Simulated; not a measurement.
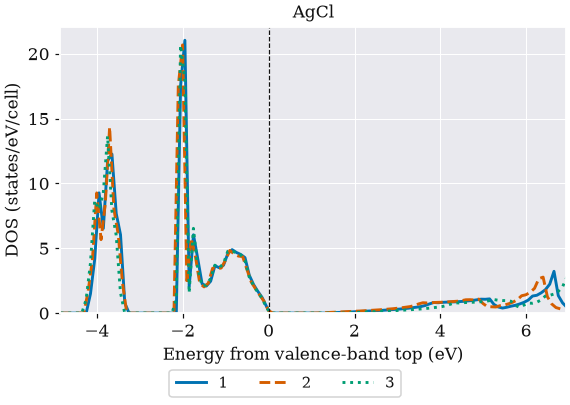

Total densities of states of AgCl, space group F-43m, 2 atoms in the cell, by three methods on the same cell. Each is counted from its own valence-band top.

**Which curve is which? The methods: LDA, r2SCAN, PBE.**

1 is PBE; 2 is LDA; 3 is r2SCAN. PBE gives a gap of 1.29 eV, LDA gives a gap of 0.99 eV and r2SCAN gives a gap of 1.69 eV.

Settings. PBE: DFT PBE, scalar-relativistic, plane waves, PAW, no spin polarisation, 8×8×8 k mesh, 420 eV cutoff. LDA: DFT LDA, scalar-relativistic, plane waves, PAW, no spin polarisation, 8×8×8 k mesh, 420 eV cutoff. r2SCAN: DFT r2SCAN, scalar-relativistic, plane waves, PAW, no spin polarisation, 8×8×8 k mesh, 500 eV cutoff, Gaussian smearing of 0.02 eV.

The structure is an invented one, so it need not be a known or stable phase.

Wall time of the runs with 2 atoms in the input: LDA single point, 19 s; PBE single point, 19 s; r2SCAN single point, 31 s. They ran on one thread of Arm Neoverse V2. This isn't a like-for-like benchmark. The hosts were shared with other jobs. The program was a development build.
